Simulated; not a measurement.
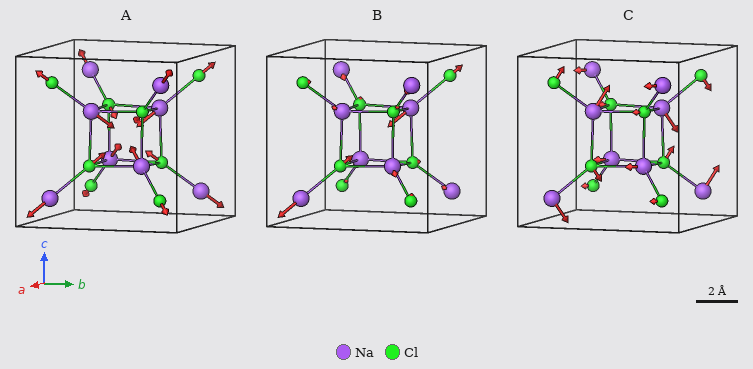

Modes of a crystal of NaCl (a generated structure), space group I-43m (No. 217), at the zone centre (one member of each degenerate set). The red arrows give the relative displacements of the atoms. A ball-and-stick model of the conventional cell (2 times the calculation's cell), seen slightly off an axis. Lengths and directions refer to the drawn axes.

Level of theory: DFT PBE, scalar-relativistic, plane waves, PAW.

Frequencies are those without the non-analytic (LO–TO) term.

> Which are infrared-active and which Raman-active?

A is A₁, Raman-active by symmetry (247 cm⁻¹). B is T₂, infrared- and Raman-active by symmetry (217 cm⁻¹). C is T₁, silent by symmetry (neither infrared- nor Raman-active) (145 cm⁻¹).

Time and hardware: the PBE phonon run behind this took 3.7 min of wall time on one thread of Arm Neoverse V1, with a peak memory of 1.4 GiB. The host was shared with other jobs. The program was a development build.
